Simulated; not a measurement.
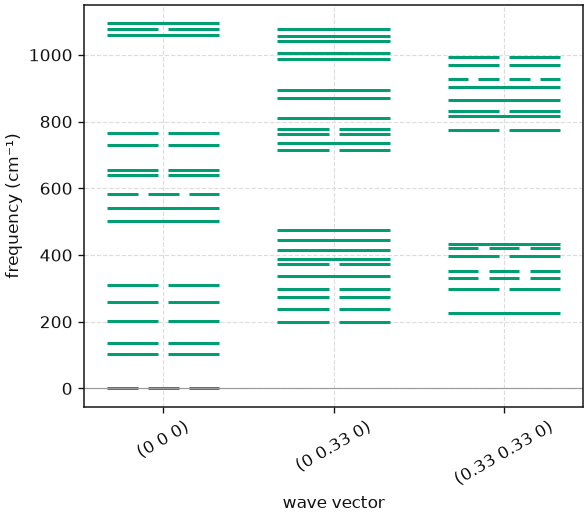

Plotted: phonon frequencies at several wave vectors (in fractions of the reciprocal vectors of the given cell). Imaginary frequencies are drawn as negative.

Method: harmonic phonon frequencies at the irreducible points of a q mesh with atoms at rest in the given cell, q in fractions of the reciprocal cell vectors, no long-range term at q = 0, imaginary frequencies are negative, the first points where there are many; plane waves with PAW datasets. Level: PBE, no spin polarisation.

Question: For which of these solids was it computed?
A. BaTe, P6_3/mmc (No. 194), 44.6 Å³/atom
B. LiH, P-3m1 (No. 164), 8.1 Å³/atom
C. Rb₂S, Fm-3m (No. 225), 40.1 Å³/atom

Answer: B, LiH: modes from 0.0 to 1095.5 cm⁻¹. The others give: BaTe, modes from 0.0 to 118.4 cm⁻¹; Rb₂S, modes from 0.0 to 171.3 cm⁻¹.

For BaTe, limits of the calculation: response not fully shown to be converged on the k mesh.

Cost: 3 timed runs behind this (PBE phonon) took 1.7 to 10 min of wall time each, on one thread of various Arm Neoverse and Intel Xeon processors. The hosts were shared, so the times are rough. The program was a development build.
